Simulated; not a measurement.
O31Sr33: several calculations on one system

**1. Relaxation**

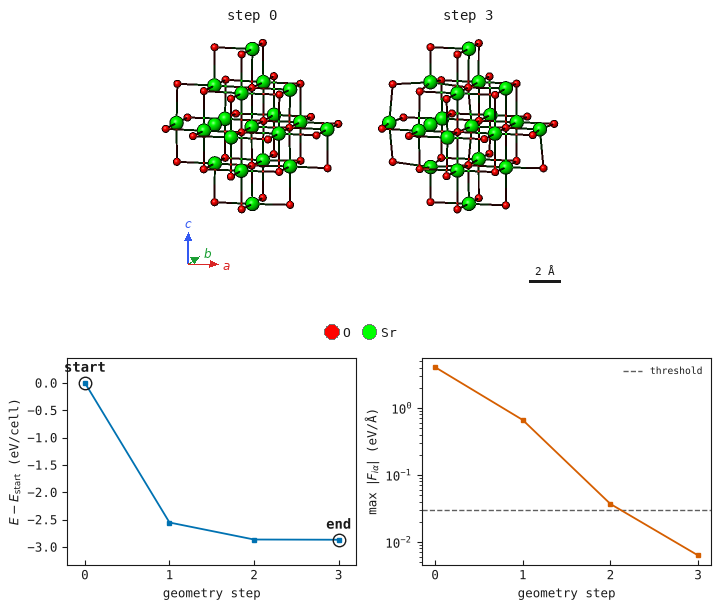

First and last geometry of a relaxation of a defect cell of composition O₃₁Sr₃₃ (cell charge +1), with the history of the run. A ball-and-stick model of the atoms within 5.8 Å of the atom that moves most (axes of the cell of the calculation (origin shifted)), seen slightly off an axis.

All numbers below come from DFT, PBEsol, PAW, plane waves. Set-up: plane-wave cutoff 420 eV; k-point mesh 1 × 1 × 1; mesh shifted by (0.25, 0.25, 0.25); collinear spin; atoms relaxed in a fixed cell; force threshold 0.03 eV/Å; at most 80 steps.

Question: What do the curves and the structures tell?

Answer: It converged. The largest move is that of a Sr atom, 0.27 Å roughly along +a. Largest moves by element: Sr 0.27 Å, O 0.05 Å. The cell stays as it was. Some distances before and after: Sr–Sr 3.563 → 3.961 Å, Sr–Sr 3.592 → 3.972 Å, Sr–Sr 2.527 → 2.806 Å, O–Sr 2.580 → 2.317 Å. Among the angles between lasting bonds that change: Sr–O–Sr 88.3° → 100.6°, Sr–O–Sr 89.0° → 100.6°, Sr–O–Sr 89.1° → 100.4°. Over 3 geometry steps the energy falls by 2.870 eV per cell of the calculation. The largest force component goes from 4.1 to 0.0063 eV/Å. The run took 7.5 s on 1 × NVIDIA GB300 Max-Q with 8 threads of Arm Neoverse-V2, peak memory 2 GiB.

Limits of the set-up: the cell is charged, on a uniform background, and energies carry no finite-size correction.

**2. Relaxation**

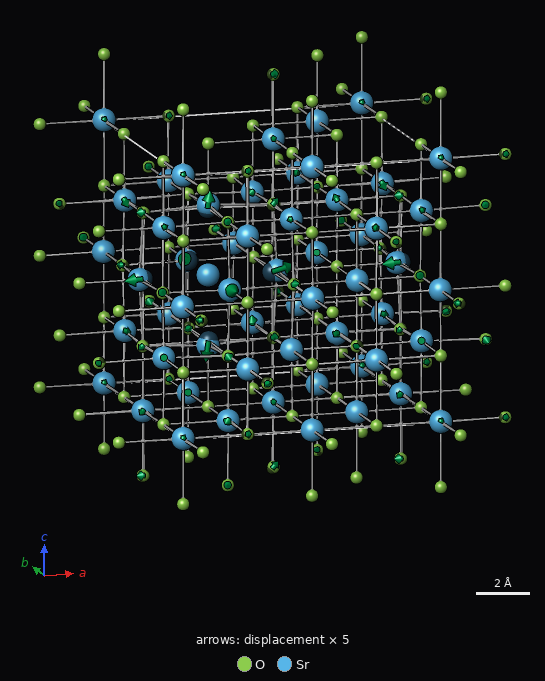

This is a relaxation of a defect cell of composition O31Sr33 (cell charge −1). The starting structure is drawn faded, the final one solid; green arrows show the displacements, magnified 5 times.

Style: ball-and-stick. Shown: the cell of the calculation (origin shifted), slightly off an axis.

Theory: DFT, PBEsol, PAW, plane waves. Settings: plane-wave cutoff 420 eV; k-point mesh 1 × 1 × 1; mesh shifted by (0.25, 0.25, 0.25); collinear spin; atoms relaxed in a fixed cell; force threshold 0.03 eV/Å; at most 80 steps.

Describe the change and its energy.

The atom that moves furthest is a Sr atom (0.20 Å roughly along [3 0 1]). By element the largest moves are Sr 0.20 Å, O 0.08 Å. The lattice vectors keep their values. Near-neighbour distances that change, for instance: Sr–Sr 3.563 → 3.880 Å, Sr–Sr 3.571 → 3.841 Å, Sr–Sr 3.592 → 3.853 Å, Sr–Sr 2.527 → 2.735 Å. Among the angles between lasting bonds that change: Sr–O–Sr 88.3° → 95.5°, Sr–O–Sr 89.1° → 95.8°, Sr–O–Sr 88.9° → 95.5°. After 4 accepted moves (5 points after the start) the energy has fallen by 1.463 eV per cell of the calculation. The largest force component goes from 2.6 to 0.019 eV/Å. The line search rejected the trial step at point 4 of the run, counted from 0. The run took 13 s on 1 × NVIDIA GB300 Max-Q with 8 threads of Arm Neoverse-V2, peak memory 1.9 GiB.

Limits of the set-up: the cell is charged, on a uniform background, and energies carry no finite-size correction.

**3. Defect**

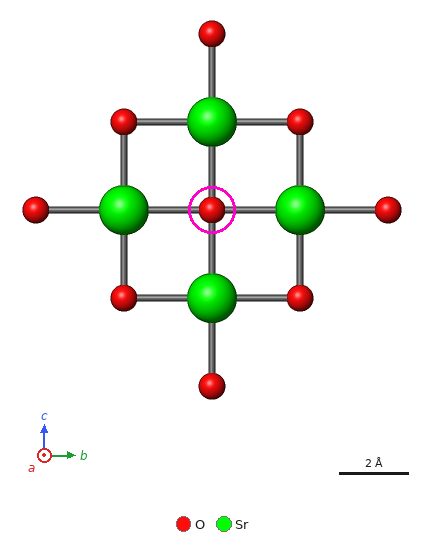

Perfect SrO. A ball-and-stick model of the atoms within 5.4 Å of one point, in a slice 4.2 Å thick across the line of sight, seen along the a axis.

These are results of DFT, PBEsol, PAW, plane waves, not measurements. Settings: plane-wave cutoff 420 eV; k-point mesh 1 × 1 × 1; mesh shifted by (0.25, 0.25, 0.25); collinear spin. Fermi-Dirac smearing of 0.01 eV. A uniform background neutralises the charged cell. The axes drawn are those of the host's conventional cell.

An oxygen atom is replaced by strontium at the ringed place, in charge state +1. The supercell has 64 sites, and the atoms are relaxed at the host's cell.

Q: How do the neighbours respond?

A: In the host the O atom has 6 Sr at 2.56 Å; the Sr atom ends with 6 Sr at 2.81 Å. Of the host's atoms, a strontium atom moves furthest from its site, by 0.25 Å. The cell's net moment is 3.00 μB.

The relaxed defect, seen from the same direction:

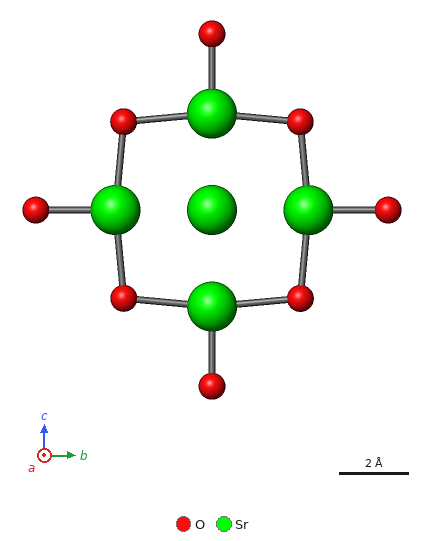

Limits of the set-up: the cell is charged, on a uniform background, and energies carry no finite-size correction.

**4. Defect**

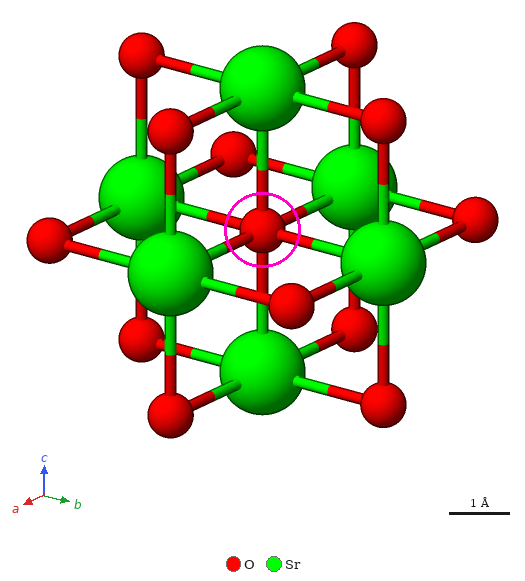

Perfect SrO. A ball-and-stick model of the atoms within 3.8 Å of one point, seen from a free direction.

The calculation used an electronic-structure code, DFT, PBEsol, PAW, plane waves. Settings: plane-wave cutoff 420 eV; k-point mesh 1 × 1 × 1; mesh shifted by (0.25, 0.25, 0.25); no spin polarisation. Fermi-Dirac smearing of 0.01 eV. The axes drawn are those of the host's conventional cell.

An oxygen atom is replaced by strontium at the ringed place, in charge state 0. The supercell has 64 sites, and the atoms are relaxed at the host's cell.

Question: How do the neighbours respond?

Answer: In the host the O atom has 6 Sr at 2.56 Å; the Sr atom ends with 6 Sr at 2.72 to 2.80 Å. Of the host's atoms, a strontium atom moves furthest from its site, by 0.24 Å.

The relaxed defect, seen from the same direction:

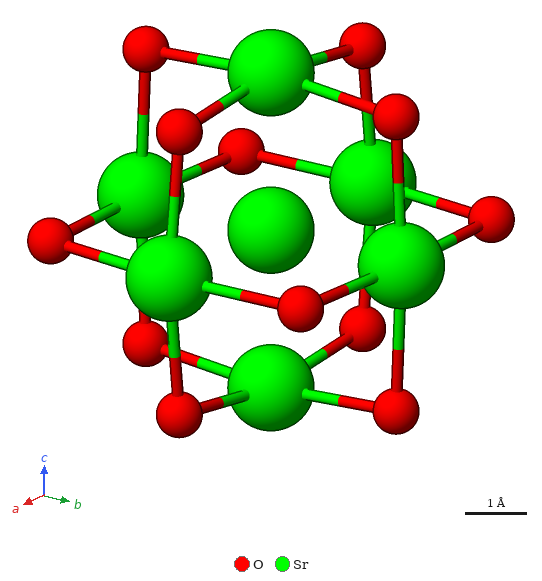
